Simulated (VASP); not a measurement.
System: Si8H (slab).

```xyz
9
Lattice="3.8669 0.0000 0.0000 -1.9334 3.3488 0.0000 0.0000 0.0000 30.4797" Properties=species:S:1:pos:R:3 pbc="T T T"
Si    0.0000    0.0000   10.9002
Si    1.9335    1.1163   11.6609
Si    1.9335    1.1163   14.0259
Si    0.0000    2.2326   14.8150
Si    0.0000    2.2326   17.1894
Si    0.0000    0.0000   17.9641
Si    0.0000    0.0000   20.3507
Si    1.9335    1.1163   20.9765
H     0.0000    0.0000    9.3960
```

These are results of Kohn-Sham DFT of a periodic cell, PBE, VASP PAW PBE potentials, recommended in VASP, not measurements.

**What will maps of the valence pseudo-density show?**

Si–H (1.50 Å): the density is about 0.74 e/Å³ at the midpoint.
Si–Si (2.39 Å): ρ at the midpoint is about 0.51 e/Å³.

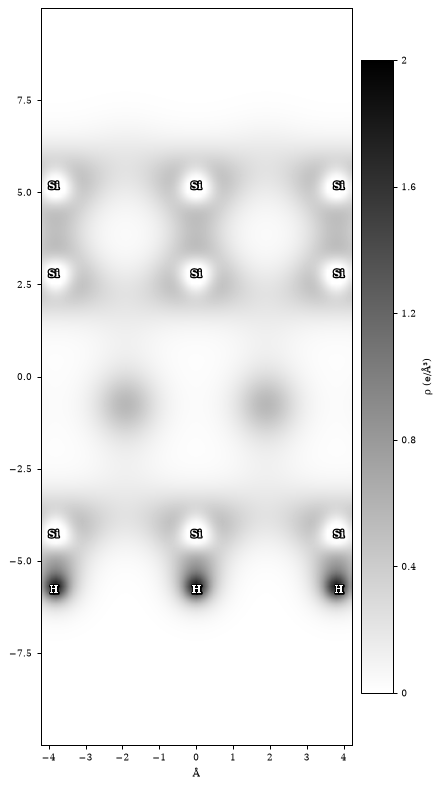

Computed valence pseudo-density on the (010) plane of the calculation cell, a cut from vacuum to vacuum. 

Core electrons are frozen (PAW), and the valence fields are smoothed inside the atomic spheres.

Cost: the VASP run behind this took 99 s of wall time on 2 MPI ranks of Intel Xeon Platinum 8488C (Sapphire Rapids). Launch command: `mpirun -np 2 vasp_std > vasp.out`. The host was shared, so the time is rough.
